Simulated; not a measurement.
# Energy of CuO along an even scaling of the cell

System: CuO (P-6m2, 2 atoms in the cell).
Method: Kohn-Sham DFT of a periodic cell, PBE, built-in PAW, no spin polarisation.

The 6 runs differ only in the geometry, by an even scaling of the cell at fixed fractional positions. The structure was built on a prototype by a generator; it need not be a known phase.

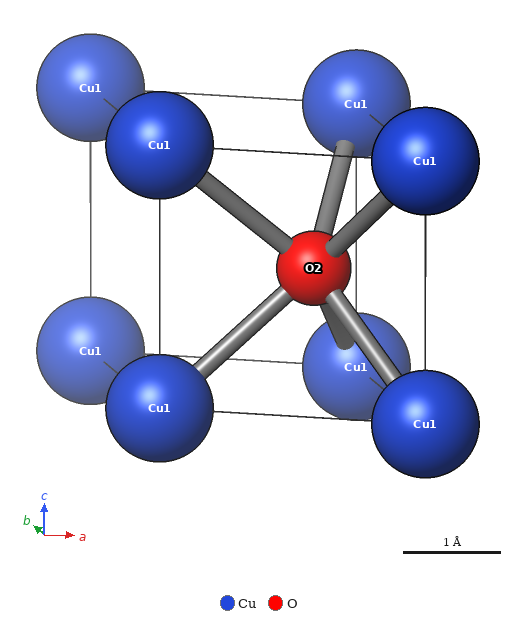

Figure 1. The structure of run 4 (ball-and-stick view of the cell of the calculation, seen slightly off an axis; atoms are numbered from 1 in the order of the input).

**Input of run 4**
```yaml
crystal:
  lattice:
    - [2.8551092674, 0.0, 0.0]
    - [-1.4275546287, 2.4725971575, 0.0]
    - [0.0, 0.0, 2.786445187]
  atoms:
    - { symbol: Cu, position: [0.0, 0.0, 0.0] }
    - { symbol: O, position: [0.6666666667, 0.3333333333, 0.5] }
hamiltonian:
  xc: pbe
  pseudopotentials: { kind: paw }
kpoints:
  mp_grid: { grid: [11, 11, 10] }
scf:
  occupations: { method: fermi_dirac, width: 0.05 }
output:
  forces: true
  stress: true
  eigenvalues: true
```

Command:
```bash
dft run input.yaml --threads 2 --pin off --max-ram 5632MiB --backend cpu --events-out ev --progress --plain --runs-dir out
```

Run 3 differs from it as follows:
```diff
-    - [2.8551092674, 0.0, 0.0]
-    - [-1.4275546287, 2.4725971575, 0.0]
-    - [0.0, 0.0, 2.786445187]
+    - [2.83632511, 0.0, 0.0]
+    - [-1.41816255, 2.4563296, 0.0]
+    - [0.0, 0.0, 2.76811278]
```

**Results, with one run withheld**

```tsv
run	volume per atom (Å³)	free energy per atom, from the lowest run given (meV)	pressure (GPa)
1	9.064	16.11	11.52
2	9.257	4.98	7.05
3	9.643	?	?
4	9.836	0.00	−3.67
5	10.028	6.12	−6.49
6	10.221	15.49	−9.00
```

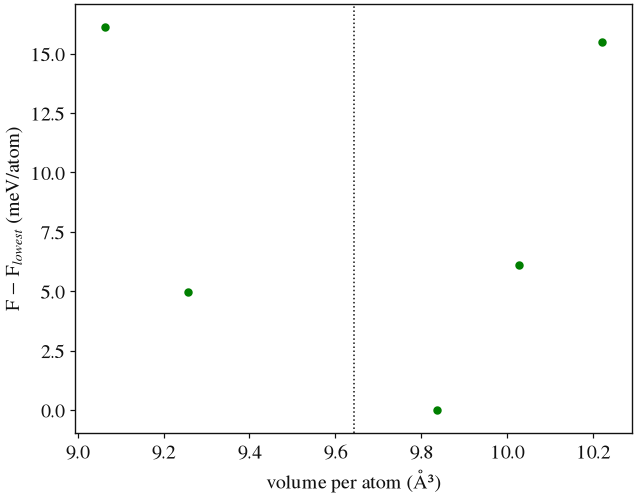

Figure 2. Free energy per atom of the runs given; the dotted line marks run 3.

What should run 3 give?

A cubic polynomial in V^(−2/3) (the Birch–Murnaghan form), fitted to the 5 runs given, misses them by under 0.01 meV per atom. With x = V^(−2/3) − 0.22041 Å⁻², it reads F = −2.4637 − 354.48 x + 2.3391e+05 x² + 3.7197e+05 x³ (meV per atom). At run 3 it gives −2.55 meV per atom, and the run itself gives −2.57. The slope of the fit gives a pressure −dF/dV of −0.50 GPa there, and the run prints −0.50 GPa. The fit has its minimum at 9.614 Å³ per atom, where V d²F/dV² gives 170 GPa. Cell shape and fractional positions are held, so this is the stiffness under even scaling; the relaxed bulk modulus wasn't computed.

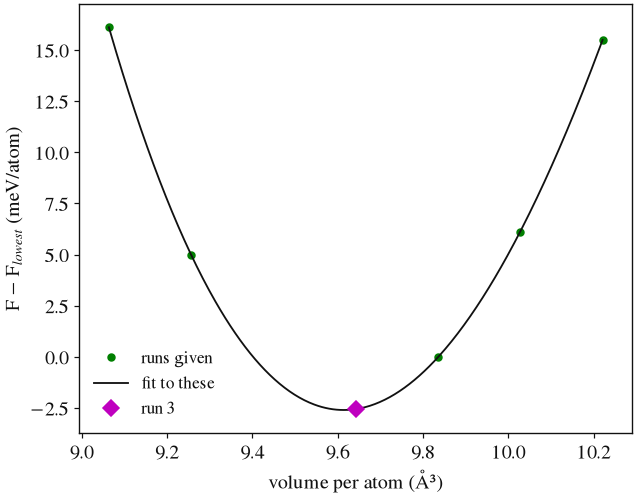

Figure 3. The fit and the withheld run.

**Output, shortened to warnings, some set-up lines, iterations and results (run 3)**
```
Basis set: ecut = 420 eV, 405 PW (Γ), exchange–correlation on 40×40×40 points (8 copies of the dense FFT grid, shifted against one another)
Symmetry: 12 space group operations
k-points: 96 of 1210 (time reversal used)
Initial density: superposition of atomic densities (neutral atoms: chi_scale 0, normalization atom), corrected by the library's trained network
[...]
SCF iter   1: F=—  HF=-7190.543266 eV  |F-HF|=—  |Δ(HF+E_count)|=         —  Δρ=5.89e-3  dr2=3.73e-3  ethr=1.77e-3  ⟨swp⟩=5.5  Hψ=6958  notcnv=0
SCF iter   2: F=—  HF=-7190.543111 eV  |F-HF|=—  |Δ(HF+E_count)|=   1.55e-4  Δρ=3.11e-3  dr2=1.21e-3  ethr=1.49e-5  ⟨swp⟩=2.0  Hψ=3036  notcnv=0
SCF iter   3: F=—  HF=-7190.543035 eV  |F-HF|=—  |Δ(HF+E_count)|=   7.67e-5  Δρ=6.53e-4  dr2=5.14e-5  ethr=4.84e-6  ⟨swp⟩=1.0  Hψ=1632  notcnv=0
SCF iter   4: F=—  HF=-7190.543020 eV  |F-HF|=—  |Δ(HF+E_count)|=   1.49e-5  Δρ=2.16e-4  dr2=3.11e-6  ethr=2.06e-7  ⟨swp⟩=2.2  Hψ=2475  notcnv=0
SCF iter   5: F=—  HF=-7190.543020 eV  |F-HF|=—  |Δ(HF+E_count)|=   5.09e-8  Δρ=3.39e-5  dr2=5.27e-8  ethr=1.24e-8  ⟨swp⟩=2.1  Hψ=2420  notcnv=0
SCF iter   6: F=-7190.543020 eV  HF=-7190.543020 eV  |F-HF|=1.54e-9  |Δ(HF+E_count)|=   7.28e-8  Δρ=5.96e-6  dr2=1.79e-9  ethr=2.11e-10  ⟨swp⟩=4.0  Hψ=5090  notcnv=0
SCF 1 converged in 6 iterations: F = -7190.543020 eV  dr2 = 1.79e-9
SCF converged after 6 iterations
Free energy (F): -7190.543020 eV
Harris-Foulkes:  -7190.543020 eV  (|F-HF|=1.54e-9)
Internal energy: -7190.519295 eV  (E = F + TS)
E sigma→0 (E₀):  -7190.531158 eV
Entropy (-TS):   -0.023725 eV (-11.862 meV/atom)
Fermi energy:    12.605291 eV
--- Per-component energies (eV) ---
  E_band       = -403.416103
  E_kinetic    = 469.918577
  E_local      = -4656.717754  (includes V_loc(G=0)·N_el)
  E_nonlocal   = 442.932020
  E_hartree    = 2019.015456
  E_xc         = -161.226298
  E_vxc        = -206.955016  (∫ρ·V_xc dr)
  E_paw        = -1822.605461  (= ΣΔE_a)
  E_vpaw       = -490.627578  (= ΣTr[D̂ρ^β])
  E_aug_tail   = 0.002411  (compensation charges beyond the density's cutoff)
  E_ewald      = -3481.838246
  E_smearing   = -0.023725  (= −TS)
  E_closure    = -0.000000  (closes the sum)
  Σ components = -7190.543020   (vs F -7190.543020, Δ=0.00e0)
--- Forces (eV/Å), atoms counted from 1 ---
  atom   1  Cu    -0.00000000    -0.00000000     0.00000000
  atom   2  O     -0.00000000     0.00000000    -0.00000000
  max |Σ_I F_I| component: 5.55e-17 eV/Å
--- Stress (GPa, compression-positive) ---
        2.930531       0.000000      -0.000000
        0.000000       2.930531       0.000000
       -0.000000       0.000000      -7.354202
  P = ⅓ Tr σ = -0.4977 GPa (-4.977 kbar)
```

Notes: The run has no spin polarisation, so a magnetic state may lie lower.

Cost: 6 timed runs behind this (PBE single point; inputs of 2 atoms) took 1.6 to 2.2 s of wall time each (median 1.6 s), on 2 threads of Arm Neoverse V1. The hosts were shared with other jobs. The program was a development build.
